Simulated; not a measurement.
Run report: MoSe2, GW calculation

System: MoSe2 (R3m, 3 atoms in the cell).
Method: G0W0 on PBE, plane waves, PAW, no spin polarisation.

The structure was built on a prototype by a generator. The geometry comes from this level: r2scan-rvv10. It belongs to a series of runs on one base structure; here: bands and screening cutoff. Figures and captions count atoms from 1; the log counts them from 0 in places.

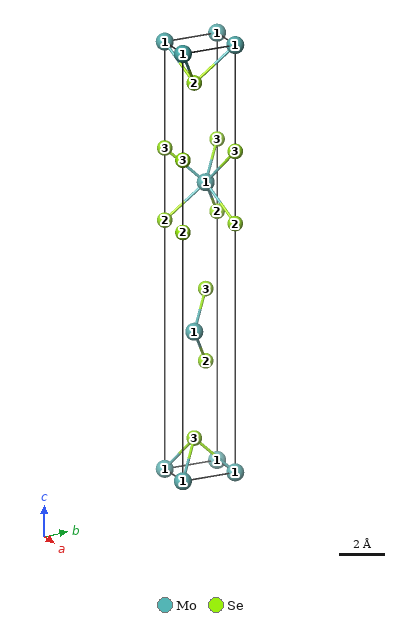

Fig. 1: The structure (ball-and-stick view of the cell 3 times as large as that of the calculation, set on its symmetry axes, seen slightly off an axis; atoms are numbered from 1 in the order of the input). Near neighbours in the crystal (not all of them lie inside the picture): Mo has 6 Se at 2.53 Å; Se has 3 Mo at 2.53 Å.

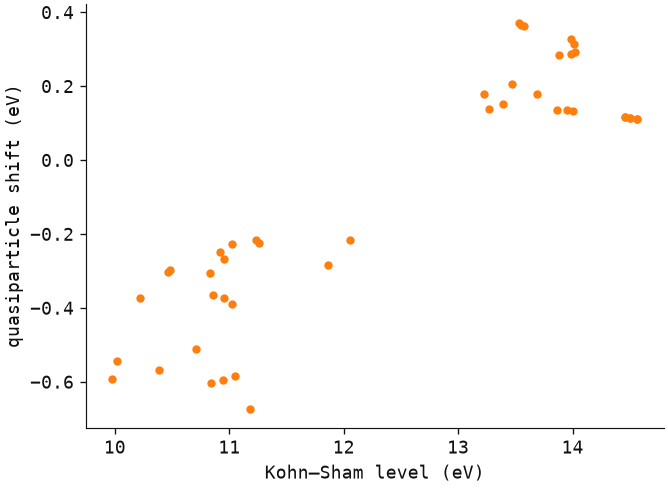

Fig. 2: Quasiparticle corrections (linearised) against the Kohn–Sham levels, for the bands and k-points computed. On this mesh the gap goes from 1.17 to 1.57 eV.

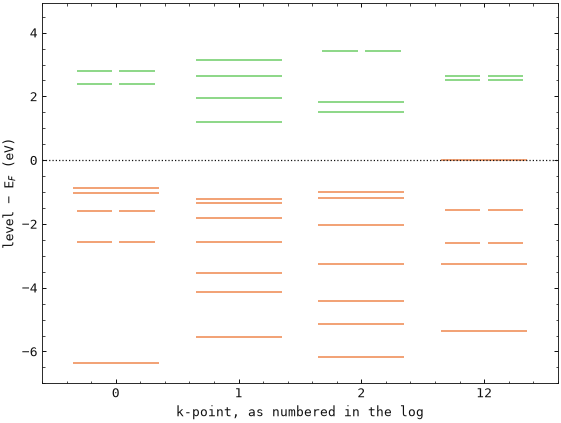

Fig. 3: Kohn–Sham levels near the Fermi level (dotted) at the few k-points that the log prints; levels within 0.02 eV of each other stand side by side. Among these points the highest filled and lowest empty levels are 1.21 eV apart; the gap on the full mesh, 1.17 eV, has an edge at a point that isn't printed.

These pictures come from the run below.

### Input
```yaml
crystal:
  lattice:
    - [1.6541560091, 0.9550274171, 6.5331237978]
    - [-1.6541560091, 0.9550274171, 6.5331237978]
    - [0.0, -1.9100548343, 6.5331237978]
  atoms:
    - { symbol: Mo, position: [-2.18109e-05, -2.18109e-05, -2.18109e-05] }
    - { symbol: Se, position: [0.4178292501, 0.4178292501, 0.4178292501] }
    - { symbol: Se, position: [0.2488592273, 0.2488592273, 0.2488592273] }
kpoints:
  mp_grid: { grid: [4, 4, 4] }
hamiltonian:
  xc: pbe
scf:
  occupations: { method: fixed }
gw:
  n_empty_bands: 427
  ecut_chi: 210
  qp_bands: [v2, c2]
  qp_kpoints: band_edges
  screening: { model: contour_deformation }
```

Command:
```bash
dft run input.yaml --threads 2 --pin off --max-ram 3686MiB --backend cpu --events-out ev --progress --plain --runs-dir out
```

### Log
```
Engine: dft, x86_64-unknown-linux-gnu
Pseudopotentials: kind: paw
Pseudopotential: Mo, paw, valence charge 14, recommended cutoff 420 eV (normal), Mo.paw
Pseudopotential: Se, paw, valence charge 16, recommended cutoff 420 eV (normal), Se.paw
Functional definition: PBE
  parameter kappa = 0.804
  parameter beta = 0.06672455060314922
  exchange = pbe_x(kappa = kappa, mu = beta*pi^2/3)
  correlation = pbe_c(beta = beta)
Crystal: 3 atoms, lattice volume = 61.925 Å³
Basis set: ecut = 420 eV, 1239 PW (Γ)
Bands: 28, of which v1, the nominal top of the filled ones, is band 23 counted from 1 (22 counted from 0)
Symmetry: 6 space group operations
Space group: R3m (ITA 160), of the structure as read, at distance tolerance 4.0e-5 Å
k-points: 13 of 64 (time reversal used)
Non-local potential: Mo, projectors of the file, l = 0: 3, l = 1: 2, l = 2: 2, l = 3: 1
Non-local potential: Se, projectors of the file, l = 0: 2, l = 1: 2, l = 2: 3, l = 3: 1
PAW form: soft (Blöchl's): semilocal exchange-correlation on the pseudo side does not see the compensation charge
PAW one-centre angular grid: Mo, 590 points (default); XC on 64 Gauss nodes
PAW one-centre angular grid: Se, 590 points (default); XC on 64 Gauss nodes
Initial density: superposition of atomic densities (neutral atoms: chi_scale 0, normalization atom), corrected by the library's trained network
Initial wavefunctions: pseudopotential atomic-orbital guess
Functional: x = pbe(κ = 0.804, μ = 0.2195149727645171), c = pbe(β = 0.06672455060314922)
SCF iter   1: F=—  HF=-15896.240542 eV  |F-HF|=—  |Δ(HF+E_count)|=         —  Δρ=4.72e-3  dr2=3.48e-3  ethr=1.77e-3  ⟨swp⟩=4.8  Hψ=1251  notcnv=0  defer=31
preconditioner: auto → Resta (q_TF=auto, 2.596 Å⁻¹)  ε∞=6.5  [insulator: Δε(μ)=1.177 eV  Ē_g=8.576 eV  n_scr=22 (ndim 8)  ℏωp=20.0 eV  f_vac=0.057  ε∞_Penn≈6.5]
SCF iter   2: F=—  HF=-15896.245376 eV  |F-HF|=—  |Δ(HF+E_count)|=   4.83e-3  Δρ=2.72e-3  dr2=1.22e-3  ethr=7.56e-6  ⟨swp⟩=2.1  Hψ=634  notcnv=0  defer=39
SCF iter   3: F=—  HF=-15896.247554 eV  |F-HF|=—  |Δ(HF+E_count)|=   2.18e-3  Δρ=7.40e-4  dr2=7.55e-4  ethr=2.66e-6  ⟨swp⟩=2.1  Hψ=507  notcnv=0  defer=39
SCF iter   4: F=—  HF=-15896.247466 eV  |F-HF|=—  |Δ(HF+E_count)|=   8.73e-5  Δρ=1.40e-4  dr2=9.41e-6  ethr=1.64e-6  ⟨swp⟩=2.5  Hψ=556  notcnv=0  defer=39
SCF iter   5: F=—  HF=-15896.247476 eV  |F-HF|=—  |Δ(HF+E_count)|=   9.55e-6  Δρ=5.37e-5  dr2=2.21e-6  ethr=2.05e-8  ⟨swp⟩=2.1  Hψ=585  notcnv=0  defer=13
SCF iter   6: F=—  HF=-15896.247478 eV  |F-HF|=—  |Δ(HF+E_count)|=   2.03e-6  Δρ=1.73e-5  dr2=4.74e-7  ethr=4.81e-9  ⟨swp⟩=2.0  Hψ=635  notcnv=0  defer=13
SCF iter   7: F=-15896.247478 eV  HF=-15896.247478 eV  |F-HF|=3.13e-9  |Δ(HF+E_count)|=   1.67e-7  Δρ=6.83e-6  dr2=5.56e-8  ethr=2.17e-10  ⟨swp⟩=7.2  Hψ=1429  notcnv=0
SCF 1 converged in 7 iterations: F = -15896.247478 eV  dr2 = 5.56e-8
  greatest PAW one-centre occupation: 1.000 electrons in one spin orbital (limit 2), on the Se atom at site 1 (counted from 0), in its partial waves of l = 2
NSCF: frozen V_eff on 13 k-points
G₀W₀ screening: q 1/13
G₀W₀ screening: q 2/13 (q-point 5)
G₀W₀ screening: q 3/13 (q-point 2)
G₀W₀ screening: q 4/13
G₀W₀ screening: q 5/13 (q-point 6)
G₀W₀ screening: q 6/13 (q-point 9)
G₀W₀ screening: q 7/13 (q-point 10)
G₀W₀ screening: q 8/13 (q-point 11)
G₀W₀ screening: q 9/13 (q-point 12)
G₀W₀ screening: q 10/13 (q-point 3)
G₀W₀ screening: q 11/13 (q-point 7)
G₀W₀ screening: q 12/13 (q-point 8)
G₀W₀ screening: q 13/13
G₀W₀ self-energy: k 1/11
G₀W₀ self-energy: k 2/11
G₀W₀ self-energy: k 3/11
G₀W₀ self-energy: k 4/11
G₀W₀ self-energy: k 5/11
G₀W₀ self-energy: k 6/11
G₀W₀ self-energy: k 7/11
G₀W₀ self-energy: k 8/11
G₀W₀ self-energy: k 9/11
G₀W₀ self-energy: k 10/11
G₀W₀ self-energy: k 11/11
NSCF: frozen V_eff on 1 k-points
NSCF: frozen V_eff on 1 k-points
NSCF: frozen V_eff on 1 k-points
SCF converged after 7 iterations
Free energy (F): -15896.247478 eV
Harris-Foulkes:  -15896.247478 eV  (|F-HF|=3.13e-9)
Internal energy: -15896.247478 eV  (E = F + TS)
E sigma→0 (E₀):  -15896.247478 eV
Fermi energy:    12.056720 eV
--- Per-component energies (eV) ---
  E_band       = -831.778237
  E_kinetic    = 679.499943
  E_local      = -6061.342711  (includes V_loc(G=0)·N_el)
  E_nonlocal   = -1047.829706
  E_hartree    = 2865.603105
  E_xc         = -392.902939
  E_vxc        = -426.750083  (∫ρ·V_xc dr)
  E_paw        = -7024.183739  (= ΣΔE_a)
  E_vpaw       = 293.446449  (= ΣTr[D̂ρ^β])
  E_aug_tail   = -0.001141  (compensation charges beyond the density's cutoff)
  E_ewald      = -4915.090290
  E_smearing   = -0.000000  (= −TS)
  E_closure    = 0.000000  (closes the sum)
  Σ components = -15896.247478   (vs F -15896.247478, Δ=0.00e0)
--- Band table (eV; the first three rows and the last of 13) ---
  k-point 0: bands = ["-49.1433", "-35.7367", "-35.7367", "-35.7361", "-35.7361", "-35.6997", "-35.6997", "-35.6983", "-35.6983", "-35.6853", "-35.6822", "-23.2912", "-23.1263", "-23.1263", "-2.7266", "-1.3887", "5.6836", "9.4786", "9.4786", "10.4549", "10.4549", "11.0263", "11.1830", "14.4550", "14.4550", "14.8410", "14.8410", "17.2108"]
  k-point 1: bands = ["-49.1322", "-35.7366", "-35.7360", "-35.7346", "-35.7341", "-35.7002", "-35.7000", "-35.6991", "-35.6986", "-35.6843", "-35.6812", "-23.2630", "-23.2536", "-23.1553", "-1.9401", "-1.0332", "6.5217", "7.9294", "8.5183", "9.4911", "10.2351", "10.7109", "10.8320", "13.2691", "14.0085", "14.6955", "15.1973", "18.9286"]
  k-point 2: bands = ["-49.1211", "-35.7368", "-35.7357", "-35.7325", "-35.7321", "-35.7009", "-35.7003", "-35.6995", "-35.6988", "-35.6833", "-35.6802", "-23.3781", "-23.2346", "-23.1842", "-0.8907", "-0.5974", "5.8814", "6.9240", "7.6430", "8.8113", "10.0260", "10.8584", "11.0506", "13.5752", "13.8844", "15.4854", "15.4963", "17.0251"]
  k-point 12: bands = ["-49.1433", "-35.7367", "-35.7367", "-35.7361", "-35.7361", "-35.6999", "-35.6999", "-35.6982", "-35.6982", "-35.6851", "-35.6824", "-23.2912", "-23.1263", "-23.1263", "-2.4830", "-1.7585", "6.7013", "8.8071", "9.4624", "9.4624", "10.4826", "10.4826", "12.0567", "14.5672", "14.5672", "14.6987", "14.6987", "17.7345"]
--- G₀W₀: contour deformation, 7 samples at zero and on the imaginary axis and 1 off it, 64 q-points, 427 empty bands' worth ---
  eigenvalues of the whole cell's RPA ε∞ on this k-mesh (on a slab, of 1 + 4πα/V) = 6.8553, 13.2156, 13.2156; static W/v taken at q = 0 is 0.051679
  bands read: the sum over 450 bands ends inside a degenerate multiplet in 1 slot, whose members it reads at an even weight; the widest, k=7: bands 450 to 451 (counted from 1) at 1/2 each
  gw.qp_kpoints: band_edges: 11 of 13 stored k-points solved, in 1 pass; an edge of the gap read off the rows below is read off those points alone
    valence top: of the k-points left out ik 11 came nearest to being solved in a further pass, in band 23 (counted from 1, as in the quasiparticle table): it holds the edge there only if its correction is more favourable than any solved in that band by at least 0.843 eV; those differ by 0.451 eV
    conduction bottom: of the k-points left out ik 11 came nearest to being solved in a further pass, in band 24 (counted from 1, as in the quasiparticle table): it holds the edge there only if its correction is more favourable than any solved in that band by at least 0.440 eV; those differ by 0.255 eV
    ik  band        ε_KS         Σx   Σc(E_QP)       V_xc       Z   E_QP_lin       E_QP  E_QP is
     0    22     11.0263   -18.5035     0.8439   -17.4336  0.7200    10.7991    10.8003  root
     0    23     11.1830   -17.9009     1.4712   -15.7642  0.7604    10.5099    10.5175  root
     0    24     14.4550   -13.6883    -4.3230   -18.1279  0.7412    14.5718    14.5715  root
     0    25     14.4550   -13.6883    -4.3230   -18.1279  0.7412    14.5718    14.5715  root
     1    22     10.7109   -18.2445     1.4265   -16.3115  0.7429    10.1989    10.2044  root
     1    23     10.8320   -18.9133     1.1328   -17.4759  0.7279    10.5254    10.5273  root
     1    24     13.2691   -13.6958    -4.1080   -17.9403  0.7385    13.4059    13.4056  root
     1    25     14.0085   -14.5457    -4.3202   -18.9971  0.7257    14.1400    14.1396  root
     2    22     10.8584   -17.6641     1.0877   -16.2147  0.7360    10.4940    10.4967  root
     2    23     11.0506   -18.4425     1.3627   -16.4998  0.7529    10.4645    10.4706  root
     2    24     13.5752   -16.2522    -4.7951   -21.4061  0.7102    13.9368    13.9339  root
     2    25     13.8844   -15.3031    -4.8493   -20.4345  0.7064    14.1690    14.1666  root
     3    22     10.3882   -17.8841     1.6456   -15.6779  0.7407     9.8197     9.8277  root
     3    23     10.9505   -19.1584     1.0160   -17.8744  0.7270    10.6811    10.6825  root
     3    24     13.3948   -13.8841    -4.1889   -18.2241  0.7369    13.5462    13.5458  root
     3    25     13.8636   -14.4235    -4.2494   -18.8079  0.7290    13.9990    13.9986  root
     4    22      9.9753   -18.5913     1.9482   -16.0595  0.7346     9.3827     9.3917  root
     4    23     11.2325   -19.2021     0.6629   -18.3246  0.7277    11.0171    11.0178  root
     4    24     13.4730   -14.8256    -4.2296   -19.2596  0.7258    13.6782    13.6774  root
     4    25     14.0113   -15.5840    -4.9884   -20.8834  0.7078    14.3250    14.3222  root
     5    22     10.0148   -18.9710     1.8698   -16.5653  0.7316     9.4714     9.4789  root
     5    23     11.2596   -19.2159     0.6508   -18.3424  0.7288    11.0362    11.0369  root
     5    24     13.2301   -14.3611    -4.0493   -18.5896  0.7316    13.4097    13.4092  root
     5    25     13.9909   -15.8839    -5.0306   -21.2384  0.7039    14.3180    14.3148  root
     6    22     10.8418   -18.1995     1.4845   -16.1177  0.7500    10.2374    10.2445  root
     6    23     11.0205   -17.7748     1.0663   -16.3229  0.7410    10.6320    10.6349  root
     6    24     13.5330   -16.3256    -4.7720   -21.4641  0.7105    13.9026    13.8996  root
     6    25     14.0239   -15.5870    -4.9737   -20.8493  0.7008    14.3155    14.3125  root
     7    22     10.4688   -20.1819     1.0871   -18.7940  0.7363    10.1663    10.1679  root
     7    23     11.8640   -19.2828     0.5468   -18.4518  0.7358    11.5790    11.5799  root
     7    24     14.4986   -13.7088    -4.3440   -18.1650  0.7397    14.6110    14.6108  root
     7    25     14.4986   -13.7088    -4.3440   -18.1650  0.7397    14.6110    14.6108  root
     8    22     10.2191   -19.6260     1.5916   -17.6649  0.7227     9.8465     9.8496  root
     8    23     10.9180   -19.0591     0.9868   -17.8247  0.7252    10.6692    10.6705  root
     8    24     13.6869   -14.1854    -4.3448   -18.7068  0.7326    13.8642    13.8635  root
     8    25     13.9541   -14.5168    -4.2856   -18.9359  0.7270    14.0880    14.0876  root
     9    22     10.9461   -18.3197     1.4215   -16.3100  0.7515    10.3513    10.3578  root
     9    23     10.9511   -17.7894     1.0749   -16.3427  0.7386    10.5765    10.5793  root
     9    24     13.5518   -16.2893    -4.7822   -21.4345  0.7104    13.9179    13.9149  root
     9    25     13.9867   -15.5531    -4.9312   -20.7678  0.7010    14.2730    14.2702  root
    12    22     10.4826   -20.1968     1.0669   -18.8333  0.7365    10.1845    10.1861  root
    12    23     12.0567   -19.6771     0.3270   -19.1327  0.7315    11.8388    11.8393  root
    12    24     14.5672   -13.7153    -4.3820   -18.2088  0.7389    14.6790    14.6787  root
    12    25     14.5672   -13.7153    -4.3820   -18.2088  0.7389    14.6790    14.6787  root
```

### Summary

```json
{"quantity": "outcome", "value": "converged"}
{"quantity": "space group (tolerance 0.01 Å)", "value": "R3m (160)"}
{"quantity": "electrons treated", "value": "46"}
{"quantity": "free energy", "value": "−15896.2475 eV"}
{"quantity": "Fermi energy", "value": "12.057 eV"}
{"quantity": "gap on the k-point mesh", "value": "1.17 eV"}
{"quantity": "quasiparticle gap on the mesh", "value": "1.57 eV"}
{"quantity": "hardware", "value": "2 threads of an x86-64 CPU, shared host"}
{"quantity": "wall time", "value": "22 min (CPU time 40 min)"}
{"quantity": "peak memory", "value": "0.98 GiB"}
```

The GW levels are not extrapolated in basis or mesh.
